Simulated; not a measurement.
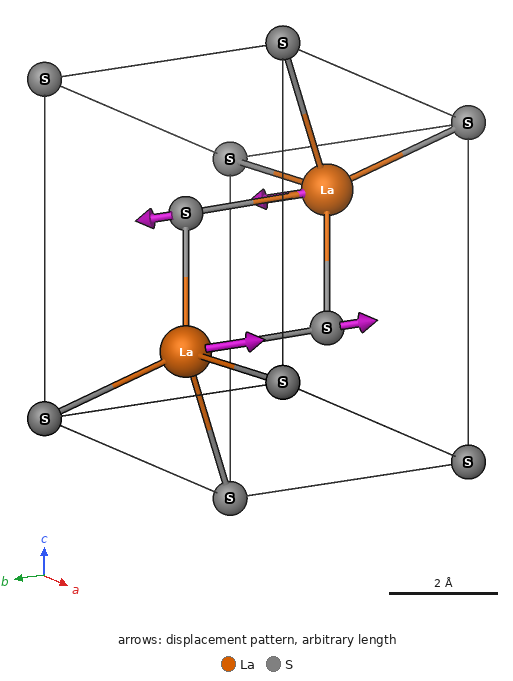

One vibrational mode of solid La₂S₃ (a generated structure) at the zone centre. The purple arrows are the displacements of the atoms (eigenvector over the root of the mass), of arbitrary overall length and sign. A ball-and-stick model of the cell of the calculation, seen from a free direction.

The calculation used an electronic-structure code, DFT PBE, scalar-relativistic, plane waves, PAW.

Input file:
```yaml
crystal:
  lattice:
    - [4.6537242156, 0.0, 0.0]
    - [-2.3268621078, 4.030243393, 0.0]
    - [0.0, 0.0, 7.1682303696]
  atoms:
    - { symbol: La, position: [0.3333333333, 0.6666666667, 0.2404177264] }
    - { symbol: La, position: [0.6666666667, 0.3333333333, 0.7595822736] }
    - { symbol: S, position: [0.3333333333, 0.6666666667, 0.6473960603] }
    - { symbol: S, position: [0.6666666667, 0.3333333333, 0.3526039397] }
    - { symbol: S, position: [0.0, 0.0, 0.0] }
basis:
  ecutwfc: 420
kpoints:
  mp_grid: { grid: [6, 6, 4] }
hamiltonian:
  xc: pbe
scf:
  occupations: { method: fixed }
output:
  eigenvalues: true
phonons:
  method: dfpt
  dielectric: true
  rigid_motions: translations
  eigenvectors: true
  qmesh: [2, 2, 1]
  temperatures: { t_max: 1000, t_step: 100 }
  qpath:
    path:
      - [[0.0, 0.0, 0.0], [0.5, 0.0, 0.0], [0.33333333, 0.33333333, 0.0], [0.0, 0.0, 0.0], [0.0, 0.0, 0.5], [0.5, 0.0, 0.5], [0.33333333, 0.33333333, 0.5], [0.0, 0.0, 0.5]]
      - [[0.5, 0.0, 0.5], [0.5, 0.0, 0.0]]
      - [[0.33333333, 0.33333333, 0.5], [0.33333333, 0.33333333, 0.0]]
    npoints: 8
```

Launched with:
```bash
dft run input.yaml --threads 1 --pin off --max-ram 2560MiB --backend cpu --events-out ev --progress --plain --runs-dir out
```

Frequencies are those without the non-analytic (LO–TO) term.

Give the symmetry, activity and frequency of this mode.

Answer. This is the E_g mode (doubly degenerate; one member of the set is drawn) at 74 cm⁻¹, the lowest optical level, Raman-active by symmetry. The S (1a) atoms stay at rest; all motion is along b; atoms of one kind move against one another, with no net shift of any sublattice; the kinetic energy is shared as La 91 %, S 9 %.

Timing: the PBE phonon run behind this took 6.2 min of wall time on one thread of Arm Neoverse V2, with a peak memory of 1.1 GiB. The host was shared, and the program was a development build.
